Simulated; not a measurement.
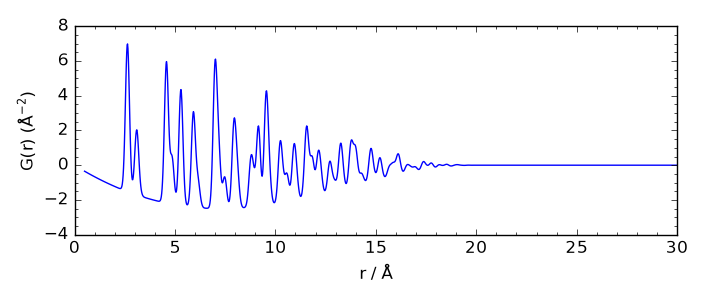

Simulated X-ray pair distribution function, G(r) = R(r)/r − 4πρ₀r, summed over the atomic distances of the structure with each pair weighted by the product of the atomic numbers (X-ray weights at Q = 0); every distance is a Gaussian of σ = 0.10 Å, for spherical particles of ScAu2 with the bulk structure: the bulk G(r) is multiplied by the envelope of a sphere of diameter D, 1 − 3r/2D + r³/2D³, with no surface relaxation. The number density is 0.0572 atoms per Å³. Structure used: coordinates from a relaxation (final pressure about 20 GPa) with DFT, PAW plane waves, pbe; the starting structure was generated, so it need not be a known form of this composition.

**Estimate the particle diameter.**

About 20 Å (2.0 nm): the signal vanishes at r = D, fading from view somewhat earlier.

**Roughly how many atoms does one particle hold?**

About 240 (number density 0.0572 Å⁻³ times πD³/6).

Timing: the run behind this (6 atoms in its input) took 48 s of wall time on 2 threads of Intel Xeon Platinum 8375C (Ice Lake). The host was shared with other jobs. The program was a development build.
